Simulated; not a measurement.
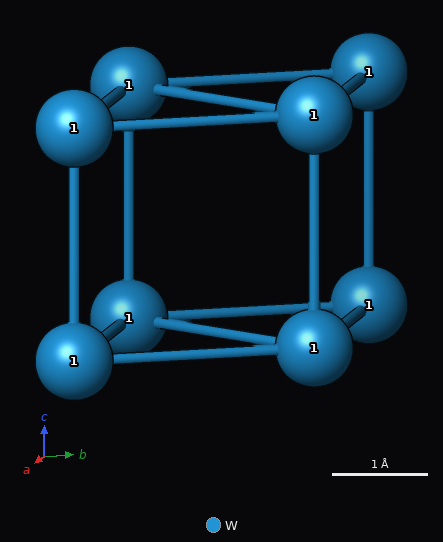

The starting structure (ball-and-stick view of the cell of the calculation, seen slightly off an axis; atoms are numbered from 1 in the order of the input). An atom can appear more than once, as a periodic image. Near neighbours in the periodic cell (some may lie outside the picture): W has 8 W at 2.49 to 2.65 Å.

## W: geometry relaxation

- system: W (P6/mmm, 1 atom in the cell)
- method: DFT, PBEsol, PAW with the program's default frozen-core files, scalar-relativistic, no spin polarisation

The structure was built on a prototype by a generator; it need not be a known phase. Its volume is 0.95 times that of the source entry. It belongs to a series of runs on one base structure; here: simple_hexagonal relaxed under pressure, PAW files. Figures and captions count atoms from 1; the log counts them from 0 in places.

**What the program printed**
```
Engine: dft, aarch64-unknown-linux-gnu
Pseudopotentials: kind: paw
Pseudopotential: W, paw, valence charge 14, recommended cutoff 420 eV (normal), W.paw
Functional definition: PBEsol
  exchange = pbesol_x
  correlation = pbesol_c
Crystal: 1 atoms, lattice volume = 15.154 Å³
Basis set: ecut = 420 eV, 315 PW (Γ), exchange–correlation on 36×36×36 points (8 copies of the dense FFT grid, shifted against one another)
Bands: 11, of which v1, the nominal top of the filled ones, is band 7 counted from 1 (6 counted from 0)
Symmetry: 24 space group operations
Space group: P6/mmm (ITA 191), of the structure as read, at distance tolerance 2.5e-5 Å
k-points: 264 of 4335
Non-local potential: W, projectors of the file, l = 0: 3, l = 1: 2, l = 2: 2, l = 3: 1
PAW form: soft (Blöchl's): semilocal exchange-correlation on the pseudo side does not see the compensation charge
PAW frozen core: W, regenerated for the run's functional, and the local potential with it (the file was generated under x = pbe(κ = 0.804, μ = 0.2195149727645171), c = pbe(β = 0.06672455060314922))
PAW one-centre angular grid: W, 590 points (default); XC on 64 Gauss nodes
Initial density: superposition of atomic densities (neutral atoms: chi_scale 0, normalization atom), corrected by the library's trained network
Initial wavefunctions: pseudopotential atomic-orbital guess
Functional: x = pbesol(κ = 0.804, μ = 0.12345679012345678), c = pbesol(β = 0.046)
SCF iter   1: F=—  HF=-10255.201730 eV  |F-HF|=—  |Δ(HF+E_count)|=         —  Δρ=5.99e-3  dr2=3.25e-3  ethr=1.77e-3  ⟨swp⟩=5.0  Hψ=15516  notcnv=0
preconditioner: auto → none  [metal: Δε(μ)=0.020 eV  Ē_g=9.322 eV  σ=0.100 eV  W_gap=0.05  n_scr=2 (ndim 8)  ℏωp=23.4 eV  f_vac=0.000  D(μ)=0.59/eV (n_scr^D=2)  sad-step TF]
SCF iter   2: F=—  HF=-10255.200950 eV  |F-HF|=—  |Δ(HF+E_count)|=   7.81e-4  Δρ=3.61e-3  dr2=1.22e-3  ethr=2.32e-5  ⟨swp⟩=1.3  Hψ=5146  notcnv=0
SCF iter   3: F=—  HF=-10255.200678 eV  |F-HF|=—  |Δ(HF+E_count)|=   2.72e-4  Δρ=5.52e-4  dr2=4.23e-5  ethr=8.69e-6  ⟨swp⟩=1.7  Hψ=3408  notcnv=0
SCF iter   4: F=—  HF=-10255.200653 eV  |F-HF|=—  |Δ(HF+E_count)|=   2.47e-5  Δρ=1.51e-4  dr2=1.29e-6  ethr=3.02e-7  ⟨swp⟩=2.3  Hψ=4378  notcnv=0
SCF iter   5: F=—  HF=-10255.200653 eV  |F-HF|=—  |Δ(HF+E_count)|=   2.25e-7  Δρ=4.93e-5  dr2=2.93e-7  ethr=9.18e-9  ⟨swp⟩=2.1  Hψ=4711  notcnv=0
SCF iter   6: F=-10255.200653 eV  HF=-10255.200653 eV  |F-HF|=2.88e-8  |Δ(HF+E_count)|=   1.28e-7  Δρ=1.74e-5  dr2=3.41e-8  ethr=7.14e-10  ⟨swp⟩=9.1  Hψ=18615  notcnv=0
SCF 1 converged in 6 iterations: F = -10255.200653 eV  dr2 = 3.41e-8
  greatest PAW one-centre occupation: 1.000 electrons in one spin orbital (limit 2), on the W atom at site 0 (counted from 0), in its partial waves of l = 0
relax step   1: F+E_penalty+E_count = -10255.20065325 eV  Δ(F+E_penalty+E_count) = +0.000e0 eV  max|allowed force component| = 0.000e0 eV/Å  Δτ_max = 0.0000 Å  P = +35.139 GPa  Ω = 15.154 Å³  (6 SCF iters, dr2 threshold 1.00e-7 eV, accepted)
Crystal: 1 atoms, lattice volume = 15.676 Å³
Basis set: ecut = 420 eV, 303 PW (Γ), exchange–correlation on 36×36×36 points (8 copies of the dense FFT grid, shifted against one another)
Initial density: handed on by an earlier stage of this run
Initial wavefunctions: those handed on with the density
iter 1 solved again at ethr=4.09e-5 eV; its pass at ethr=3.10e-3 eV (dr2=5.72e-3 eV) is discarded
SCF iter   1: F=—  HF=-10255.297940 eV  |F-HF|=—  |Δ(HF+E_count)|=         —  Δρ=6.08e-3  dr2=5.88e-3  ethr=4.09e-5  ⟨swp⟩=1.0  Hψ=20818  notcnv=0
preconditioner: auto → none  [metal: Δε(μ)=0.063 eV  Ē_g=9.002 eV  σ=0.100 eV  W_gap=0.15  n_scr=2 (ndim 8)  ℏωp=23.0 eV  f_vac=0.000  D(μ)=0.68/eV (n_scr^D=8)]
SCF iter   2: F=—  HF=-10255.295703 eV  |F-HF|=—  |Δ(HF+E_count)|=   2.24e-3  Δρ=1.71e-3  dr2=2.81e-4  ethr=4.09e-5  ⟨swp⟩=2.2  Hψ=3986  notcnv=0
SCF iter   3: F=—  HF=-10255.295646 eV  |F-HF|=—  |Δ(HF+E_count)|=   5.70e-5  Δρ=4.24e-4  dr2=7.69e-6  ethr=2.01e-6  ⟨swp⟩=2.3  Hψ=4147  notcnv=0
SCF iter   4: F=—  HF=-10255.295646 eV  |F-HF|=—  |Δ(HF+E_count)|=   1.12e-7  Δρ=2.49e-5  dr2=5.47e-8  ethr=7.14e-10  ⟨swp⟩=7.8  Hψ=21189  notcnv=0
SCF iter   5: F=-10255.295646 eV  HF=-10255.295646 eV  |F-HF|=1.48e-9  |Δ(HF+E_count)|=   6.87e-9  Δρ=6.68e-6  dr2=3.84e-9  ethr=3.91e-10  ⟨swp⟩=5.8  Hψ=15871  notcnv=0
SCF 2 converged in 5 iterations: F = -10255.295646 eV  dr2 = 3.84e-9
relax step   2: F+E_penalty+E_count = -10255.29564596 eV  Δ(F+E_penalty+E_count) = -9.499e-2 eV  max|allowed force component| = 0.000e0 eV/Å  Δτ_max = 0.0000 Å  P = +22.501 GPa  Ω = 15.676 Å³  energy of the carried Pulay correction = -1.987e-4 eV  (5 SCF iters, dr2 threshold 1.00e-7 eV, rejected (line search))
Crystal: 1 atoms, lattice volume = 15.335 Å³
iter 1 solved again at ethr=8.86e-6 eV; its pass at ethr=3.10e-3 eV (dr2=1.24e-3 eV) is discarded
SCF iter   1: F=—  HF=-10255.243792 eV  |F-HF|=—  |Δ(HF+E_count)|=         —  Δρ=2.88e-3  dr2=1.27e-3  ethr=8.86e-6  ⟨swp⟩=1.1  Hψ=19983  notcnv=0
preconditioner: auto → none  [metal: Δε(μ)=0.011 eV  Ē_g=9.209 eV  σ=0.100 eV  W_gap=0.03  n_scr=2 (ndim 8)  ℏωp=23.2 eV  f_vac=0.000  D(μ)=0.60/eV (n_scr^D=2)]
SCF iter   2: F=—  HF=-10255.243316 eV  |F-HF|=—  |Δ(HF+E_count)|=   4.76e-4  Δρ=8.36e-4  dr2=6.53e-5  ethr=8.86e-6  ⟨swp⟩=2.3  Hψ=4103  notcnv=0
SCF iter   3: F=—  HF=-10255.243298 eV  |F-HF|=—  |Δ(HF+E_count)|=   1.75e-5  Δρ=2.03e-4  dr2=1.80e-6  ethr=4.66e-7  ⟨swp⟩=2.2  Hψ=3915  notcnv=0
SCF iter   4: F=—  HF=-10255.243298 eV  |F-HF|=—  |Δ(HF+E_count)|=   4.60e-7  Δρ=1.66e-5  dr2=3.33e-8  ethr=1.28e-8  ⟨swp⟩=2.0  Hψ=4427  notcnv=0
SCF iter   5: F=—  HF=-10255.243298 eV  |F-HF|=—  |Δ(HF+E_count)|=   9.03e-9  Δρ=4.12e-6  dr2=8.62e-10  ethr=2.38e-10  ⟨swp⟩=2.1  Hψ=4336  notcnv=0
SCF iter   6: F=—  HF=-10255.243298 eV  |F-HF|=—  |Δ(HF+E_count)|=  3.67e-10  Δρ=4.71e-7  dr2=1.53e-11  ethr=6.16e-12  ⟨swp⟩=1.2  Hψ=3081  notcnv=0
SCF iter   7: F=-10255.243298 eV  HF=-10255.243298 eV  |F-HF|=3.64e-12  |Δ(HF+E_count)|=  1.82e-12  Δρ=2.73e-8  dr2=2.65e-14  ethr=1.00e-12  ⟨swp⟩=5.4  Hψ=10734  notcnv=0
SCF 3 converged in 7 iterations: F = -10255.243298 eV  dr2 = 2.65e-14
relax step   3: F+E_penalty+E_count = -10255.24329764 eV  Δ(F+E_penalty+E_count) = -4.264e-2 eV  max|allowed force component| = 0.000e0 eV/Å  Δτ_max = 0.0000 Å  P = +30.390 GPa  Ω = 15.335 Å³  energy of the carried Pulay correction = -6.680e-5 eV  (7 SCF iters, accepted)
Crystal: 1 atoms, lattice volume = 15.310 Å³
iter 1 solved again at ethr=5.78e-9 eV; its pass at ethr=3.10e-3 eV (dr2=8.10e-7 eV) is discarded
SCF iter   1: F=—  HF=-10255.238614 eV  |F-HF|=—  |Δ(HF+E_count)|=         —  Δρ=6.61e-5  dr2=4.63e-7  ethr=5.78e-9  ⟨swp⟩=2.0  Hψ=19175  notcnv=0
preconditioner: auto → none  [metal: Δε(μ)=0.030 eV  Ē_g=9.225 eV  σ=0.100 eV  W_gap=0.07  n_scr=2 (ndim 8)  ℏωp=23.2 eV  f_vac=0.000  D(μ)=0.60/eV (n_scr^D=2)]
SCF iter   2: F=-10255.238610 eV  HF=-10255.238610 eV  |F-HF|=2.33e-8  |Δ(HF+E_count)|=   3.71e-6  Δρ=2.75e-5  dr2=4.90e-8  ethr=7.14e-10  ⟨swp⟩=6.1  Hψ=16362  notcnv=0
SCF 4 converged in 2 iterations: F = -10255.238610 eV  dr2 = 4.90e-8
relax step   4: F+E_penalty+E_count = -10255.23861042 eV  Δ(F+E_penalty+E_count) = +4.687e-3 eV  max|allowed force component| = 0.000e0 eV/Å  Δτ_max = 0.0000 Å  P = +30.991 GPa  Ω = 15.310 Å³  energy of the carried Pulay correction = -5.670e-5 eV  (2 SCF iters, dr2 threshold 1.00e-7 eV, accepted)
Initial wavefunctions: pseudopotential atomic-orbital guess (no wavefunctions were taken with the density)
iter 1 solved again at ethr=4.11e-8 eV; its pass at ethr=3.10e-3 eV (dr2=5.75e-6 eV) is discarded
SCF iter   1: F=—  HF=-10255.238671 eV  |F-HF|=—  |Δ(HF+E_count)|=         —  Δρ=5.44e-5  dr2=9.76e-8  ethr=4.11e-8  ⟨swp⟩=3.0  Hψ=23824  notcnv=0
SCF iter   2: F=—  HF=-10255.238667 eV  |F-HF|=—  |Δ(HF+E_count)|=   3.87e-6  Δρ=2.64e-5  dr2=2.06e-8  ethr=6.97e-10  ⟨swp⟩=1.3  Hψ=3162  notcnv=0
SCF iter   3: F=—  HF=-10255.238667 eV  |F-HF|=—  |Δ(HF+E_count)|=   7.95e-9  Δρ=1.48e-6  dr2=1.27e-10  ethr=1.47e-10  ⟨swp⟩=2.0  Hψ=4388  notcnv=0
SCF iter   4: F=—  HF=-10255.238667 eV  |F-HF|=—  |Δ(HF+E_count)|=  1.27e-11  Δρ=2.76e-7  dr2=5.07e-12  ethr=1.00e-12  ⟨swp⟩=2.3  Hψ=4613  notcnv=0
SCF iter   5: F=-10255.238667 eV  HF=-10255.238667 eV  |F-HF|=3.64e-12  |Δ(HF+E_count)|=  1.82e-12  Δρ=4.39e-8  dr2=1.33e-13  ethr=1.00e-12  ⟨swp⟩=5.0  Hψ=10332  notcnv=0
SCF 5 converged in 5 iterations: F = -10255.238667 eV  dr2 = 1.33e-13
relax step   5: F+E_penalty+E_count = -10255.23866704 eV  Δ(F+E_penalty+E_count) = -5.662e-5 eV  max|allowed force component| = 0.000e0 eV/Å  Δτ_max = 0.0000 Å  P = +30.989 GPa  Ω = 15.310 Å³  stress off target by 1.18e-2 GPa  SCF on the basis re-selected at this cell (its energy is not comparable with the rows above)  (5 SCF iters)
```

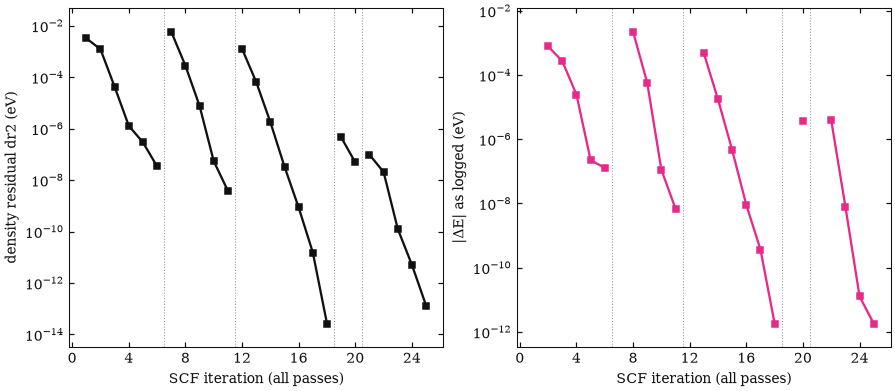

Convergence of the self-consistent field: density residual dr2 and size of the energy change against the SCF iteration. The dotted lines part the SCF passes of the relaxation: geometry steps, rejected trials and re-solves on a re-selected basis. The 5 passes take 2 to 7 iterations each, 25 in all.

```
basis re-selected at this cell: Δ(F+E_penalty+E_count) = -5.662e-5 eV, ΔP = -0.002 GPa vs the last step (what re-selecting the basis moved, of the pressure what is left beyond the Pulay correction that the steps carried, after the strain that the cell walked since its last selection, with what the two solves' SCF thresholds leave and, on support functions, any second-order correction that the steps lacked; it is no measure of the basis error at this ecutwfc). This SCF's stress stands 1.18e-2 GPa from its target on what of the cell is left free (relax.cell.stress_tol is 3.00e-2 GPa) and its largest allowed force component is 0.00e0 eV/Å (relax.f_tol is 5.00e-3 eV/Å): within both
SCF converged after 5 iterations
Free energy (F): -10255.238667 eV
Harris-Foulkes:  -10255.238667 eV  (|F-HF|=3.64e-12)
Internal energy: -10255.217882 eV  (E = F + TS)
E sigma→0 (E₀):  -10255.228275 eV
Entropy (-TS):   -0.020785 eV (-20.785 meV/atom)
Fermi energy:    23.257476 eV
--- Per-component energies (eV) ---
  E_band       = -70.329672
  E_kinetic    = 455.224797
  E_local      = -611.688643  (includes V_loc(G=0)·N_el)
  E_nonlocal   = 5.829676
  E_hartree    = 224.231000
  E_xc         = -266.230551
  E_vxc        = -240.004979  (∫ρ·V_xc dr)
  E_paw        = -8437.047030  (= ΣΔE_a)
  E_vpaw       = -128.152468  (= ΣTr[D̂ρ^β])
  E_aug_tail   = -0.000063  (compensation charges beyond the density's cutoff)
  E_ewald      = -1625.758860
  E_core_change = 0.221792  (= ΣΔE_core)
  E_smearing   = -0.020785  (= −TS)
  E_closure    = 0.000000  (closes the sum)
  Σ components = -10255.238667   (vs F -10255.238667, Δ=0.00e0)
--- Forces (eV/Å), atoms counted from 1 ---
  atom   1  W      0.00000000     0.00000000     0.00000000
  max |Σ_I F_I| component: 6.16e-33 eV/Å
--- Stress (GPa, compression-positive) ---
       30.988205       0.000000       0.000000
        0.000000      30.988205       0.000000
        0.000000       0.000000      30.991587
  P = ⅓ Tr σ = 30.9893 GPa (309.893 kbar)
--- Band table (eV; the first three rows and the last of 264) ---
  k-point 0: bands = ["-50.5819", "-14.0416", "-14.0416", "-13.9303", "13.6520", "18.0172", "22.2429", "22.2429", "29.2350", "29.2350", "35.9291"]
  k-point 1: bands = ["-50.5730", "-14.0383", "-14.0326", "-14.0326", "13.8260", "18.2337", "22.2877", "22.2877", "28.9226", "28.9226", "36.0234"]
  k-point 2: bands = ["-50.5480", "-14.3363", "-14.0071", "-14.0071", "14.2992", "18.8762", "22.4166", "22.4166", "28.1261", "28.1261", "36.3036"]
  k-point 263: bands = ["-50.1970", "-15.7753", "-15.0210", "-14.8298", "18.0811", "18.8966", "22.6032", "23.7760", "30.2710", "33.9145", "39.0561"]
--- Relaxed structure (4 steps of the walk, 3 accepted, 1 SCFs on fresh bases) ---
  F+E_penalty+E_count = -10255.23866704 eV   max|allowed force component| = 0.000e0 eV/Å   (the final SCF, on the basis selected at the relaxed cell)
  cell:  # Å, volume = 15.3102 Å³
    - [2.6733533193517225, 2.911918891310749e-11, 0.0]
    - [-1.336676659701079, 2.3151918878354856, 0.0]
    - [0.0, 0.0, 2.4736518294137118]
  atoms:
    - { symbol: W, position: [0.0, 0.0, 0.0] }
```

**File rho_z.tsv**
```
# z_ang	rho[e/angstrom^3]
# format = dft-planar-average/11
# lattice	2.673353319	0.000000000	0.000000000
# lattice	-1.336676660	2.315191888	0.000000000
# lattice	0.000000000	0.000000000	2.473651829
# sites	1
# site	74	0.000000000	0.000000000	0.000000000
0.000000	1.745017e0
0.137425	1.693720e0
0.274850	1.529609e0
0.412275	1.257355e0
0.549700	9.365476e-1
0.687126	6.535461e-1
0.824551	4.607595e-1
0.961976	3.583068e-1
1.099401	3.154688e-1
1.236826	3.039316e-1
1.374251	3.154688e-1
1.511676	3.583068e-1
1.649101	4.607595e-1
1.786526	6.535461e-1
1.923951	9.365476e-1
2.061377	1.257355e0
2.198802	1.529609e0
2.336227	1.693720e0
```

**File v_z.tsv**
```
# z_ang	v_es[eV]	v_tot[eV]
# format = dft-planar-average/11
# xc	pbesol
# density_cutoff_ev	1680
# datasets	W=:simpson_from_first_knot:soft:shift=-887417
# lattice	2.673353319	0.000000000	0.000000000
# lattice	-1.336676660	2.315191888	0.000000000
# lattice	0.000000000	0.000000000	2.473651829
# sites	1
# site	74	0.000000000	0.000000000	0.000000000
0.000000	-2.014313e0	-1.992452e1
0.137425	-1.325633e0	-1.897211e1
0.274850	7.111564e-1	-1.615768e1
0.412275	3.963841e0	-1.170609e1
0.549700	8.123782e0	-6.134837e0
0.687126	1.265177e1	-2.796757e-1
0.824551	1.682447e1	4.897824e0
0.961976	1.991358e1	8.594636e0
1.099401	2.161560e1	1.057420e1
1.236826	2.213946e1	1.117183e1
1.374251	2.161560e1	1.057420e1
1.511676	1.991358e1	8.594636e0
1.649101	1.682447e1	4.897824e0
1.786526	1.265177e1	-2.796757e-1
1.923951	8.123782e0	-6.134837e0
2.061377	3.963841e0	-1.170609e1
2.198802	7.111564e-1	-1.615768e1
2.336227	-1.325633e0	-1.897211e1
```

**Trajectory as extended XYZ (Å, eV, eV/Å), 5 frames, from step=1 to step=5**
```
1
Lattice="2.6503 0.0000 0.0000 -1.3251 2.2952 0.0000 0.0000 0.0000 2.4912" Properties=species:S:1:pos:R:3:forces:R:3 step=1 energy=-10255.20065 pressure_GPa=35.14
W     0.0000    0.0000    0.0000    0.0000   0.0000   0.0000
1
Lattice="2.7061 0.0000 0.0000 -1.3530 2.3435 0.0000 0.0000 0.0000 2.4719" Properties=species:S:1:pos:R:3:forces:R:3 step=2 energy=-10255.29565 pressure_GPa=22.50 accepted=F
W     0.0000    0.0000    0.0000    0.0000   0.0000   0.0000
1
Lattice="2.6747 0.0000 0.0000 -1.3374 2.3164 0.0000 0.0000 0.0000 2.4751" Properties=species:S:1:pos:R:3:forces:R:3 step=3 energy=-10255.24330 pressure_GPa=30.39
W     0.0000    0.0000    0.0000    0.0000   0.0000   0.0000
1
Lattice="2.6734 0.0000 0.0000 -1.3367 2.3152 0.0000 0.0000 0.0000 2.4737" Properties=species:S:1:pos:R:3:forces:R:3 step=4 energy=-10255.23861 pressure_GPa=30.99
W     0.0000    0.0000    0.0000    0.0000   0.0000   0.0000
1
Lattice="2.6734 0.0000 0.0000 -1.3367 2.3152 0.0000 0.0000 0.0000 2.4737" Properties=species:S:1:pos:R:3:forces:R:3 step=5 energy=-10255.23867 pressure_GPa=30.99
W     0.0000    0.0000    0.0000    0.0000   0.0000   0.0000
```

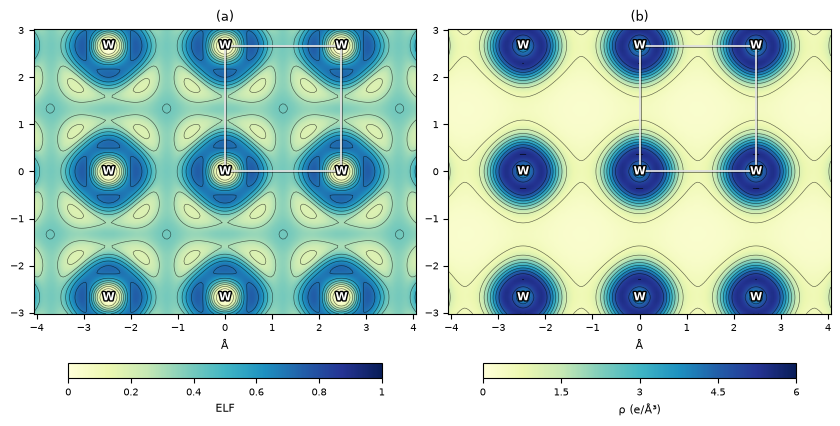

(a) ELF; (b) valence pseudo-density on the (11̄0) plane of the conventional cell. W–W (2.47 Å): ρ at the midpoint is about 0.66 e/Å³; the ELF is about 0.40 at the midpoint, as expected for nearly free electrons, as in a simple metal. W–W (2.67 Å): ρ at the midpoint is about 0.47 e/Å³; the ELF is about 0.35 at the midpoint (nearly free electrons, as in a simple metal). Away from the nuclei the density in this plane falls to 0.23 e/Å³ at its lowest. The strong features right at W lie inside the PAW spheres (semicore, d or f shells) and say nothing about bonding. In a PAW calculation such maps are meaningful between the atoms, not at the nuclei.

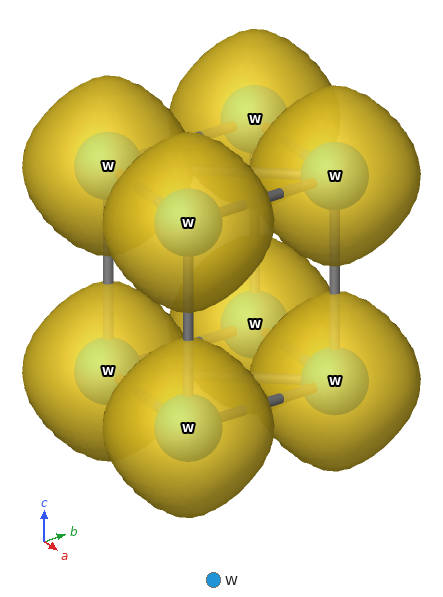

Isosurface of the valence charge density (pseudo) at 0.8 e/Å³ (yellow), seen slightly off an axis. Sticks mark near contacts. The outline is the cell set on symmetry axes. At this value the density breaks into separate islands; it holds about 70 % of the electrons treated as valence (semicore included). It is pinched off along the W–W (2.47 Å) and W–W (2.67 Å) contacts. On the grid the lowest density along these lines, outside the cores, is 0.66 e/Å³ (W–W, 2.47 Å) and 0.47 e/Å³ (W–W, 2.67 Å).

This output came from the following input.

**The input**
```yaml
crystal:
  lattice:
    - [2.6502549439, 0.0, 0.0]
    - [-1.325127472, 2.2951881079, 0.0]
    - [0.0, 0.0, 2.4912396473]
  atoms:
    - { symbol: W, position: [0.0, 0.0, 0.0] }
kpoints:
  mp_grid: { grid: [17, 17, 15] }
scf:
  occupations: { method: fermi_dirac, width: 0.1 }
hamiltonian:
  xc: pbesol
  pseudopotentials: { kind: paw }
output:
  forces: true
  stress: true
  eigenvalues: true
  write_density: true
  write_potential: true
  elf: true
  volumetric_format: npy
relax:
  f_tol: 0.005
  max_steps: 40
  cell: { p_target: 31.0, stress_tol: 0.03 }
```

Command:
```bash
dft run input.yaml --threads 1 --pin off --max-ram 3584MiB --backend cpu --events-out ev --progress --plain --runs-dir out
```

**Summary**

| quantity | value |
| --- | --- |
| outcome | converged |
| space group (tolerance 0.01 Å) | P6/mmm (191) |
| electrons treated | 14 |
| free energy | −10255.2387 eV |
| Fermi energy | 23.257 eV |
| pressure | 30.99 GPa |
| final volume | 15.31 Å³ |
| largest force (length of the vector) at the end | under 0.001 eV/Å |
| final cell | a = 2.673 Å, b = 2.673 Å, c = 2.474 Å, α = 90.00°, β = 90.00°, γ = 120.00° |
| hardware | 1 thread of Arm Neoverse V2, 112 GiB of memory available, shared host |
| wall time | 14 s |
| peak memory | 0.33 GiB |

Spin–orbit coupling is left out, which matters for W. The cell was relaxed to the target pressure of the input; what is minimised is then the enthalpy E + pV.
